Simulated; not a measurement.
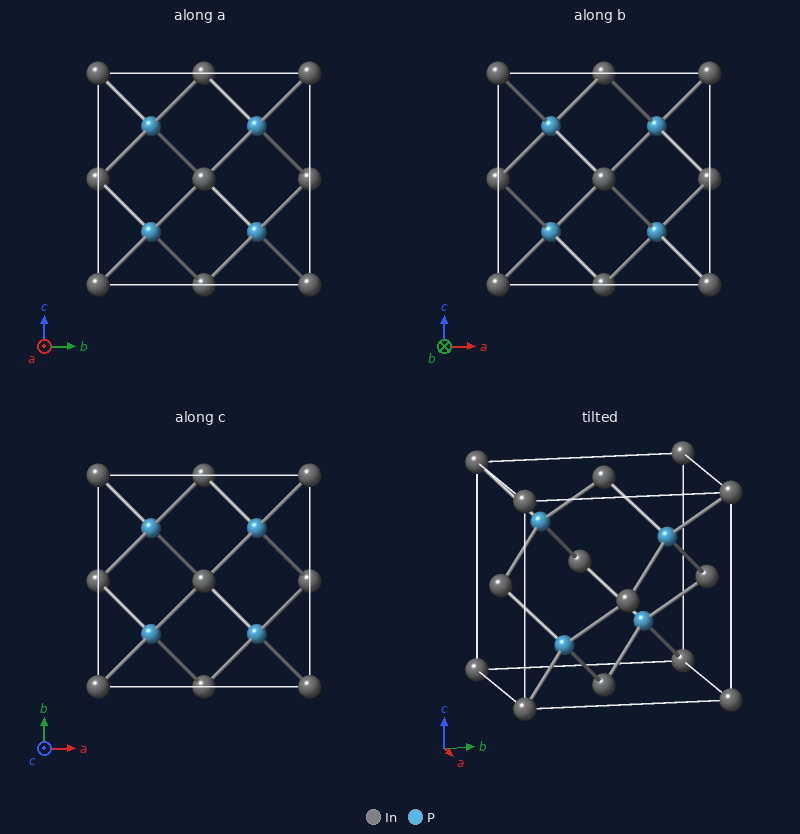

The image is a ball-and-stick drawing of a crystal, viewed along the a axis, along the b axis, along the c axis and slightly off an axis. The box is the conventional unit cell; atoms on or close to its faces, edges and corners are drawn wherever they repeat.

Lattice parameters: a = 5.9076 Å, b = 5.9076 Å, c = 5.9076 Å, α = 90.000°, β = 90.000°, γ = 90.000°.

### Express the structure as a CIF in P1 with every atom of the cell.

```cif
data_structure
_symmetry_space_group_name_H-M 'P 1'
_symmetry_Int_Tables_number 1
_cell_length_a 5.9076
_cell_length_b 5.9076
_cell_length_c 5.9076
_cell_angle_alpha 90.000
_cell_angle_beta 90.000
_cell_angle_gamma 90.000
_cell_volume 206.17
loop_
_atom_site_label
_atom_site_type_symbol
_atom_site_fract_x
_atom_site_fract_y
_atom_site_fract_z
_atom_site_occupancy
In1 In 0.0000 0.0000 0.0000 1
P1 P 0.2500 0.2500 0.7500 1
In2 In 0.0000 0.5000 0.5000 1
P2 P 0.2500 0.7500 0.2500 1
In3 In 0.5000 0.0000 0.5000 1
P3 P 0.7500 0.2500 0.2500 1
In4 In 0.5000 0.5000 0.0000 1
P4 P 0.7500 0.7500 0.7500 1
```

Its origin is a structure type filled with these elements by a generator (whether the compound takes this form wasn't checked). Earlier steps of the study may have refined or changed the cell and positions. An electronic-structure calculation with the program was run on it.
